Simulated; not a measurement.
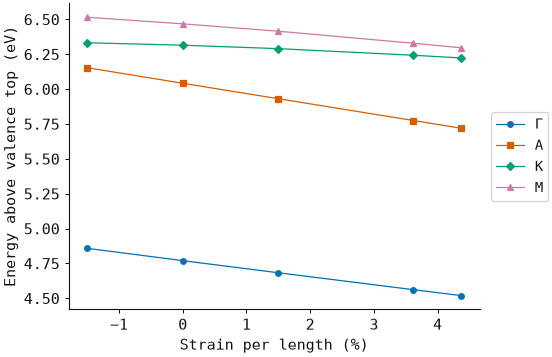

Lowest conduction level at each named k point, counted from the valence-band top at Γ. The names follow the standardised cell of this lattice; in reduced coordinates of the cell that was run, A is (0, 0, 0.5), K is (0.333, 0.333, 0) and M is (0.5, 0, 0).

System: KCl (wurtzite type before relaxing), space group P6_3/mmc (No. 194), 4 atoms in the cell, relaxed with r2SCAN; unstrained, a = 5.344 Å, c = 6.239 Å (hexagonal axes). All lengths are scaled by the strain listed, and the atoms are relaxed again with r2SCAN. Points keep the names and reduced coordinates of the unstrained primitive cell. Computed with an electronic-structure code: PBE, built-in PAW set, no spin polarisation, no spin-orbit coupling, 6×6×4 k mesh, 420 eV cutoff, Fermi-Dirac smearing of 0.02 eV.

Question: How does each level move from −1.5 % to +4.37 %?

Answer: Γ falls by 0.34 eV, A falls by 0.43 eV, K falls by 0.11 eV and M falls by 0.22 eV.

Question: How fast do the levels move with strain?

Answer: Straight lines through the points have slopes of −58 at Γ, −74 at A, −19 at K and −38 at M (meV for each 1 % of strain).

Question: Which of these conduction levels is lowest, and does that change?

Answer: The lowest is the one at Γ, over the whole range, so among these points the gap stays direct.

The values:
| strain | Γ (eV) | A (eV) | K (eV) | M (eV) |
| --- | --- | --- | --- | --- |
| −1.5 % | 4.86 | 6.15 | 6.33 | 6.52 |
| 0 % | 4.77 | 6.04 | 6.31 | 6.47 |
| +1.5 % | 4.68 | 5.93 | 6.29 | 6.42 |
| +3.62 % | 4.56 | 5.77 | 6.24 | 6.33 |
| +4.37 % | 4.52 | 5.72 | 6.22 | 6.30 |

LDA, GGA and most meta-GGA functionals understate gaps. The usual form of KCl is rocksalt.

Timing: 5 timed runs behind this (PBE single point; inputs of 4 atoms) took 1.7 to 2.3 s of wall time each (median 2 s), on 2 to 4 threads (processor not recorded). The program was a development build.
